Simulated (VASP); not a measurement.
## CoO: optical-spectrum calculation (part 1 of 4)

CoO (P-6m2, 2 atoms in the cell), computed with Kohn-Sham DFT of a periodic cell, PBEsol, VASP PAW PBE potentials, recommended, spin-polarised (VASP 6.6.1).

The structure was built on a prototype by a generator; it need not be a known phase.

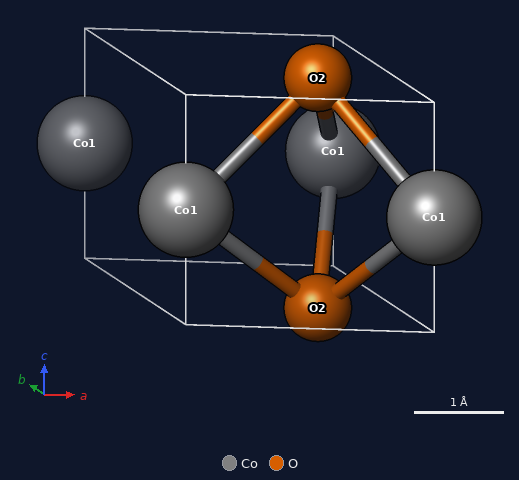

The structure (ball-and-stick view of the cell of the calculation, seen slightly off an axis; atoms are numbered from 1 in the order of the input).

### INCAR
```
PREC = Accurate
ENCUT = 520
EDIFF = 1E-6
ISMEAR = 0
SIGMA = 0.02
LREAL = F
LASPH = T
NELM = 100
ALGO = Fast
ISIF = 2
LWAVE = F
LCHARG = F
ISPIN = 2
MAGMOM = 2 0
LORBIT = 11
LMAXMIX = 4
GGA = PS
LOPTICS = T
NBANDS = 40
NEDOS = 1000
CSHIFT = 0.1
```

### KPOINTS
```
regular mesh
0
Gamma
  11 11 10
```

### POSCAR
```
CoO
1.0
    2.8284500000      0.0000000000      0.0000000000
   -1.4142300000      2.4495100000      0.0000000000
    0.0000000000      0.0000000000      2.7217200000
Co O
1 1
Direct
    0.0000000000      0.0000000000      0.5000000000
    0.6666700000      0.3333300000      0.0000000000
```

Launch command:
```bash
cat potpaw_PBE.64/Co/POTCAR potpaw_PBE.64/O/POTCAR > POTCAR
mpirun -np 1 vasp_std > vasp.out
```

### OSZICAR
```
N       E                     dE             d eps       ncg     rms          rms(c)
DAV:   1     0.942353838863E+02    0.94235E+02   -0.49645E+03 39856   0.450E+02
DAV:   2    -0.893524663351E+01   -0.10317E+03   -0.88906E+02 35992   0.142E+02
DAV:   3    -0.164383959415E+02   -0.75031E+01   -0.70141E+01 45248   0.348E+01
DAV:   4    -0.165013439254E+02   -0.62948E-01   -0.62852E-01 41040   0.313E+00
DAV:   5    -0.165014322610E+02   -0.88336E-04   -0.88335E-04 39992   0.119E-01    0.170E+01
RMM:   6    -0.158303365528E+02    0.67110E+00   -0.12146E+00 49140   0.518E+00    0.246E+01
RMM:   7    -0.141726257688E+02    0.16577E+01   -0.21510E-01 46646   0.206E+00    0.866E+00
RMM:   8    -0.139098889041E+02    0.26274E+00   -0.10014E-02 50379   0.421E-01    0.391E+00
RMM:   9    -0.139433412252E+02   -0.33452E-01   -0.67664E-03 49550   0.349E-01    0.286E+00
RMM:  10    -0.139014901678E+02    0.41851E-01   -0.57158E-03 48771   0.346E-01    0.600E-01
RMM:  11    -0.139002280994E+02    0.12621E-02   -0.75847E-04 49473   0.125E-01    0.166E-01
RMM:  12    -0.139003591415E+02   -0.13104E-03   -0.90543E-05 49098   0.438E-02    0.982E-02
RMM:  13    -0.139003341751E+02    0.24966E-04   -0.12045E-05 50147   0.158E-02    0.102E-01
RMM:  14    -0.139002626427E+02    0.71532E-04   -0.40626E-06 50005   0.859E-03    0.332E-02
RMM:  15    -0.139002650082E+02   -0.23655E-05   -0.64719E-07 44610   0.317E-03    0.199E-02
RMM:  16    -0.139002615668E+02    0.34414E-05   -0.12208E-07 40644   0.147E-03    0.821E-03
RMM:  17    -0.139002618458E+02   -0.27900E-06   -0.78409E-08 33968   0.114E-03
   1 F= -.13900262E+02 E0= -.13899903E+02  d E =-.717069E-03  mag=     3.0000
 imaginary and real dielectric function
```

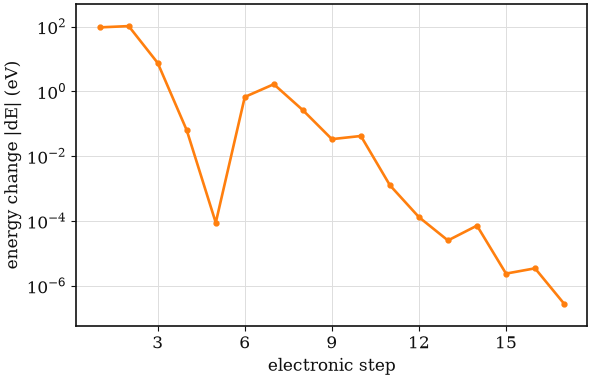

Convergence of the self-consistent field: energy change |dE| against the electronic step. It takes 17 electronic steps. The density is held fixed in the first few steps, and dE rises again when its update begins.

### Parts of OUTCAR
```
PREC = Accurate
   ENCUT = 520
   EDIFF = 1E-6
   ISMEAR = 0
   LREAL = F
   LASPH = T
   NELM = 100
   ISIF = 2
   ISPIN = 2
   LORBIT = 11
   GGA = PS

 ion  position               nearest neighbor table
   1  0.000  0.000  0.500-   2 2.13   2 2.13   2 2.13   2 2.13   2 2.13   2 2.13
   2  0.667  0.333  0.000-   1 2.13   1 2.13   1 2.13   1 2.13   1 2.13   1 2.13

  LATTYP: Found a hexagonal cell.
 ALAT       =     2.8284500000
 C/A-ratio  =     0.9622655518

  Lattice vectors:

 A1 = (   2.8284500000,   0.0000000000,   0.0000000000)
 A2 = (  -1.4142300000,   2.4495100000,   0.0000000000)
 A3 = (   0.0000000000,   0.0000000000,   2.7217200000)

Analysis of symmetry for initial positions (statically):
=====================================================================
 Subroutine PRICEL returns:
 Original cell was already a primitive cell.

 Routine SETGRP: Setting up the symmetry group for a
 hexagonal supercell.

 Subroutine GETGRP returns: Found  4 space group operations
 (whereof  4 operations were pure point group operations)
 out of a pool of 24 trial point group operations.

The static configuration has the point symmetry C_2v.

Analysis of symmetry for dynamics (positions and initial velocities):
=====================================================================
 Subroutine PRICEL returns:
 Original cell was already a primitive cell.

 Routine SETGRP: Setting up the symmetry group for a
 hexagonal supercell.

 Subroutine GETGRP returns: Found  4 space group operations
 (whereof  4 operations were pure point group operations)
 out of a pool of 24 trial point group operations.

The dynamic configuration has the point symmetry C_2v.

Analysis of structural, dynamic, and magnetic symmetry:
=====================================================================
 Subroutine PRICEL returns:
 Original cell was already a primitive cell.

 Routine SETGRP: Setting up the symmetry group for a
 hexagonal supercell.

 Subroutine GETGRP returns: Found  4 space group operations
 (whereof  4 operations were pure point group operations)
 out of a pool of 24 trial point group operations.

The overall configuration has the point symmetry C_2v.

 Subroutine INISYM returns: Found  4 space group operations
 (whereof  4 operations are pure point group operations),
 and found     1 'primitive' translations

----------------------------------------------------------------------------------------

                                     Primitive cell

  volume of cell :      18.8569

  direct lattice vectors                    reciprocal lattice vectors
     2.828450000  0.000000000  0.000000000     0.353550531  0.204123179  0.000000000
    -1.414230000  2.449510000  0.000000000     0.000000000  0.408244914  0.000000000
     0.000000000  0.000000000  2.721720000     0.000000000  0.000000000  0.367414723

  length of vectors
     2.828450000  2.828452887  2.721720000     0.408245331  0.408244914  0.367414723

  position of ions in fractional coordinates (direct lattice)
     0.000000000  0.000000000  0.500000000
     0.666670000  0.333330000  0.000000000

  ion indices of the primitive-cell ions
   primitive index   ion index
                 1           1
                 2           2

----------------------------------------------------------------------------------------

 KPOINTS: regular mesh

Automatic generation of k-mesh.
 Grid dimensions read from file:
 generate k-points for:   11   11   10

 Generating k-lattice:

  Cartesian coordinates                     Fractional coordinates (reciprocal lattice)
     0.032140957  0.018556653  0.000000000     0.090909091  0.000000000  0.000000000
     0.000000000  0.037113174  0.000000000     0.000000000  0.090909091  0.000000000
     0.000000000  0.000000000  0.036741472     0.000000000  0.000000000  0.100000000

  Length of vectors
     0.037113212  0.037113174  0.036741472

  Shift w.r.t. Gamma in fractional coordinates (k-lattice)
     0.000000000  0.000000000  0.000000000

 Subroutine IBZKPT returns following result:
 ===========================================

 Found    216 irreducible k-points:

 Following reciprocal coordinates:
            Coordinates               Weight
  0.000000  0.000000  0.000000      1.000000
  0.090909  0.000000  0.000000      4.000000
 -0.090909  0.090909  0.000000      2.000000
  0.181818  0.000000  0.000000      4.000000
 -0.181818  0.181818  0.000000      2.000000
  0.272727  0.000000  0.000000      4.000000
 -0.272727  0.272727  0.000000      2.000000
  0.363636  0.000000  0.000000      4.000000
 -0.363636  0.363636  0.000000      2.000000
  0.454545  0.000000  0.000000      4.000000
 -0.454545  0.454545  0.000000      2.000000
  0.090909  0.090909  0.000000      2.000000
 -0.090909  0.181818  0.000000      4.000000
  0.181818  0.090909  0.000000      4.000000
 -0.090909  0.272727  0.000000      4.000000
 -0.272727  0.181818  0.000000      4.000000
  0.272727  0.090909  0.000000      4.000000
 -0.090909  0.363636  0.000000      4.000000
 -0.363636  0.272727  0.000000      4.000000
  0.363636  0.090909  0.000000      4.000000
 -0.090909  0.454545  0.000000      4.000000
 -0.454545  0.363636  0.000000      4.000000
  0.454545  0.090909  0.000000      4.000000
  0.454545  0.454545  0.000000      2.000000
 [... further k-points ...]
   k-points           NKPTS =    216   k-points in BZ     NKDIM =    216   number of bands    NBANDS=     40
   number of dos      NEDOS =   1000   number of ions     NIONS =      2
   total plane-waves  NPLWV =  11520
   dimension x,y,z NGX =    24 NGY =   24 NGZ =   20
   dimension x,y,z NGXF=    48 NGYF=   48 NGZF=   40
   ions per type =               1   1
   NGX,Y,Z   is equivalent  to a cutoff of  14.11, 14.11, 12.22 a.u.
   NGXF,Y,Z  is equivalent  to a cutoff of  28.21, 28.21, 24.43 a.u.
 SYSTEM =  unknown system
   PREC   = accura    normal or accurate (medium, high low for compatibility)
   ISTART =      0    job   : 0-new  1-cont  2-samecut
   ICHARG =      2    charge: 1-file 2-atom 10-const
   ISPIN  =      2    spin polarized calculation?
   LNONCOLLINEAR =      F non collinear calculations
   LSORBIT =      F    spin-orbit coupling
   LASPH  =      T    aspherical Exc in radial PAW
   ENCUT  =  520.0 eV  38.22 Ry    6.18 a.u.   5.26  5.26  5.06*2*pi/ulx,y,z
   NELM   =    100;   NELMIN=  2; NELMDL= -5     # of ELM steps
   EDIFF  = 0.1E-05   stopping-criterion for ELM
   LREAL  =      F    real-space projection
   EDIFFG = 0.1E-04   stopping-criterion for IOM
   NSW    =      0    number of steps for IOM
   IBRION =     -1    ionic relax: 0-MD 1-quasi-New 2-CG
   NFREE  =      0    steps in history (QN), initial steepest desc. (CG)
   ISIF   =      2    stress and relaxation
   ISYM   =      2    0-nonsym 1-usesym 2-fastsym
   POTIM  = 0.5000    time-step for ionic-motion
   TEBEG  =    0.0;   TEEND  =   0.0 temperature during run
   PSTRESS=    0.0 pullay stress
   NELECT =      15.0000    total number of electrons
   NUPDOWN=      -1.0000    fix difference up-down
   EMIN   =  10.00;   EMAX   =-10.00  energy-range for DOS
   EFERMI =   0.00;   METHOD = LEGACY
   ISMEAR =     0;   SIGMA  =   0.02  broadening in eV -4-tet -1-fermi 0-gaus
   EFERMI_NEDOS =   21; number of points for ismear=-14 and -15
   IALGO  =     68    algorithm
   IMIX   =      4    mixing-type and parameters
     AMIX     =   0.40;   BMIX     =  1.00
     AMIX_MAG =   1.60;   BMIX_MAG =  1.00
  volume/ion in A,a.u.               =       9.43        63.63
  Fermi-wavevector in a.u.,A,eV,Ry     =   1.516869  2.866468 31.305547  2.300893
  Thomas-Fermi vector in A             =   2.626201
   LORBIT       =     11    0 simple, 1 ext, 2 COOP (PROOUT), +10 PAW based schemes
   GGA     = PS    functional components
   LHFCALC =     F    Hartree Fock is set to
   AEXX    =    0.0000 exact exchange contribution
   IVDW    =     0    specifies the selected vdW correction
   LEPSILON=     F    determine dielectric tensor
   LRPA    =     F    only Hartree local field effects (RPA)
 spin polarized calculation
 RMM-DIIS sequential band-by-band and
 Gauss-broadening in eV      SIGMA  =   0.02
  energy-cutoff  :      520.00
  volume of cell :       18.86
 maximum number of plane-waves:       516
 NGX is ok and might be reduce to    24
   NGX = 11   NGY = 11   NGZ = 11

 number of electron      15.0000001 magnetization       3.0002007

 Free energy of the ion-electron system (eV)
  ---------------------------------------------------
  ext. energy  EPLUGINS =         0.00000000
  ---------------------------------------------------
  free energy    TOTEN  =       -13.90026185 eV

  energy without entropy =      -13.89954478  energy(sigma->0) =      -13.89990331

 E-fermi :   8.1111     XC(G=0): -12.8227     alpha+bet :-14.1713

 val. band max:        8.1100514408   @ k =  -0.0909   0.4545   0.0000
 cond. band min:       8.1166895153   @ k =   0.4545   0.0000   0.1000
 fundamental gap:      0.0066380744
 Fermi energy:         8.1110635834

 spin component 1

 k-point     1 :       0.0000    0.0000    0.0000
  band No.  band energies     occupation
      1     -12.4456      1.00000
      2       3.0587      1.00000
      3       3.0587      1.00000
      4       3.5987      1.00000
      5       4.3362      1.00000
      6       5.2664      1.00000
      7       5.2665      1.00000
      8       7.0529      1.00000
      9       7.0530      1.00000
     10       8.6865      0.00000
     11      22.5355      0.00000
     12      24.0617      0.00000
     13      24.0618      0.00000
     14      26.7105      0.00000
     15      28.4930      0.00000
     16      34.2769      0.00000
     17      34.2770      0.00000
     18      38.6533      0.00000
     19      38.6534      0.00000

 k-point     2 :       0.0909    0.0000    0.0000
  band No.  band energies     occupation
      1     -12.3595      1.00000
      2       2.7394      1.00000
      3       3.1142      1.00000
      4       3.6765      1.00000
      5       4.0206      1.00000
      6       5.2552      1.00000
      7       5.6306      1.00000
      8       6.7020      1.00000
      9       6.9724      1.00000
     10       9.2884      0.00000
     11      22.5757      0.00000
     12      22.9057      0.00000
     13      24.2163      0.00000
     14      26.5506      0.00000
     15      29.8295      0.00000
     16      33.9775      0.00000
     17      34.1571      0.00000
     18      38.5175      0.00000
     19      38.6797      0.00000

 k-point     3 :      -0.0909    0.0909    0.0000
  band No.  band energies     occupation
      1     -12.3595      1.00000
      2       2.7394      1.00000
      3       3.1142      1.00000
      4       3.6765      1.00000
      5       4.0206      1.00000
      6       5.2552      1.00000
      7       5.6306      1.00000
      8       6.7020      1.00000
      9       6.9724      1.00000
     10       9.2884      0.00000
     11      22.5757      0.00000
     12      22.9058      0.00000
     13      24.2162      0.00000
     14      26.5506      0.00000
     15      29.8295      0.00000
     16      33.9775      0.00000
     17      34.1572      0.00000
     18      38.5175      0.00000
     19      38.6797      0.00000

 k-point     4 :       0.1818    0.0000    0.0000
  band No.  band energies     occupation
      1     -12.1201      1.00000
      2       1.9782      1.00000
      3       3.2684      1.00000
      4       3.5454      1.00000
      5       3.8332      1.00000
      6       5.2250      1.00000
      7       6.2328      1.00000
      8       6.2349      1.00000
      9       6.7582      1.00000
     10      10.4011      0.00000
     11      20.9301      0.00000
     12      22.8339      0.00000
     13      24.5754      0.00000
     14      26.1885      0.00000
     15      31.0221      0.00000
     16      34.0591      0.00000
     17      34.6510      0.00000
     18      37.9982      0.00000
     19      38.2038      0.00000

 k-point     5 :      -0.1818    0.1818    0.0000
  band No.  band energies     occupation
      1     -12.1201      1.00000
      2       1.9782      1.00000
      3       3.2684      1.00000
      4       3.5454      1.00000
      5       3.8332      1.00000
      6       5.2250      1.00000
      7       6.2328      1.00000
      8       6.2349      1.00000
      9       6.7582      1.00000
     10      10.4011      0.00000
     11      20.9301      0.00000
     12      22.8339      0.00000
     13      24.5754      0.00000
     14      26.1884      0.00000
     15      31.0222      0.00000
     16      34.0591      0.00000
     17      34.6509      0.00000
     18      37.9982      0.00000
     19      38.2038      0.00000

 [... the levels of 18 k-points are left out ...]

 k-point    24 :       0.4545    0.4545    0.0000
  band No.  band energies     occupation
      1     -11.1873      1.00000
      2      -0.0664      1.00000
      3       2.7233      1.00000
      4       3.2954      1.00000
      5       4.3086      1.00000
      6       5.0692      1.00000
      7       5.8902      1.00000
      8       5.9458      1.00000
      9       7.5349      1.00000
     10      13.9050      0.00000
     11      16.7072      0.00000
     12      21.9325      0.00000
     13      25.7651      0.00000
     14      25.7662      0.00000
     15      31.3843      0.00000
     16      32.7748      0.00000
     17      36.2142      0.00000
     18      38.1372      0.00000
     19      38.6929      0.00000

 [... further k-points ...]

 spin component 2

 k-point     1 :       0.0000    0.0000    0.0000
  band No.  band energies     occupation
      1     -11.7651      1.00000
      2       4.3829      1.00000
      3       4.3830      1.00000
      4       5.0666      1.00000
      5       5.5118      1.00000
      6       8.2228      0.00000
      7       8.2228      0.00000
      8       8.9279      0.00000
      9       8.9280      0.00000
     10       9.3216      0.00000
     11      23.0240      0.00000
     12      24.6207      0.00000
     13      24.6208      0.00000
     14      27.3679      0.00000
     15      28.8615      0.00000
     16      34.9617      0.00000
     17      34.9618      0.00000
     18      38.9475      0.00000
     19      38.9475      0.00000

 k-point     2 :       0.0909    0.0000    0.0000
  band No.  band energies     occupation
      1     -11.6748      1.00000
      2       3.9441      1.00000
      3       4.4139      1.00000
      4       4.9643      1.00000
      5       5.5912      1.00000
      6       8.2081      0.00000
      7       8.3733      0.00000
      8       8.5961      0.00000
      9       8.8781      0.00000
     10      10.0103      0.00000
     11      22.9816      0.00000
     12      23.5774      0.00000
     13      24.7917      0.00000
     14      27.1906      0.00000
     15      30.2124      0.00000
     16      34.5608      0.00000
     17      34.7960      0.00000
     18      38.8514      0.00000
     19      39.0480      0.00000

 k-point     3 :      -0.0909    0.0909    0.0000
  band No.  band energies     occupation
      1     -11.6748      1.00000
      2       3.9441      1.00000
      3       4.4140      1.00000
      4       4.9643      1.00000
      5       5.5912      1.00000
      6       8.2081      0.00000
      7       8.3733      0.00000
      8       8.5961      0.00000
      9       8.8781      0.00000
     10      10.0103      0.00000
     11      22.9816      0.00000
     12      23.5775      0.00000
     13      24.7917      0.00000
     14      27.1906      0.00000
     15      30.2124      0.00000
     16      34.5607      0.00000
     17      34.7960      0.00000
     18      38.8514      0.00000
     19      39.0480      0.00000

 k-point     4 :       0.1818    0.0000    0.0000
  band No.  band energies     occupation
      1     -11.4231      1.00000
      2       2.9668      1.00000
      3       4.4945      1.00000
      4       4.7291      1.00000
      5       5.7777      1.00000
      6       8.1689      0.00002
      7       8.2868      0.00000
      8       8.7355      0.00000
      9       8.7557      0.00000
     10      11.1129      0.00000
     11      21.5554      0.00000
     12      23.3543      0.00000
     13      25.1939      0.00000
     14      26.7964      0.00000
     15      31.5349      0.00000
     16      34.5883      0.00000
     17      34.9495      0.00000
     18      38.5660      0.00000
     19      38.6244      0.00000
```

Cost: the VASP run behind this (2 atoms in its input) took 3.4 min on one MPI rank of Intel Xeon Platinum 8375C (Ice Lake). The host was shared with other jobs.
